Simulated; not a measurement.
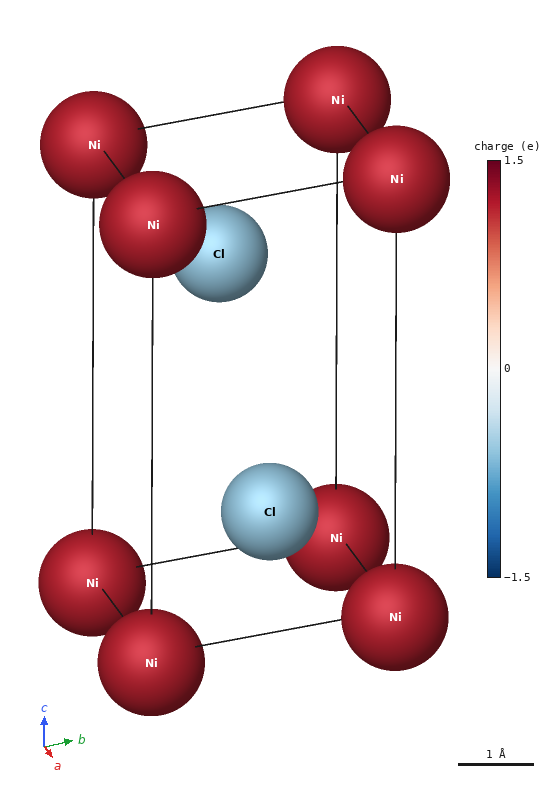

The image is a spheres-only drawing of a crystal, viewed slightly off an axis. Thin lines show the cell (the run's own, in a reduced setting), with boundary atoms drawn in all their periodic places. The atoms of this NiCl2 cell are coloured by their Bader charge.

Calculation details: DFT, PAW plane waves, r2SCAN+U; a cutoff energy of 500 eV, k-points about 0.35 Å⁻¹ apart, Fermi-Dirac smearing of 0.14 eV, U_eff = 1.39 eV on Ni d, collinear spins. The state is ferromagnetic.

Give the charges by element.

Answer. Most positive: Ni; most negative: Cl. Charges: about Ni +1.2 e; Cl -0.6 e.

Provenance: a generated cell, made by substituting some atoms of a known structure, with the atoms shaken; not relaxed. The program was used for an electronic-structure calculation on it.

At this level of theory the cell isn't at rest (stretched, at -5 GPa and force components up to 1.0 eV/Å), so its distances can differ from those at equilibrium, the more so the softer the solid, and its magnetic state may change on relaxation.

Time and hardware: the run behind this (3 atoms in its input) took 97 s of wall time on one thread of Arm Neoverse V1, with a peak memory of 0.63 GiB. Launch command: `dft run input.yaml --threads 1 --pin off --max-ram 2560MiB --backend cpu --events-out ev --progress --plain --runs-dir out`. The host was shared, and the program was a development build.
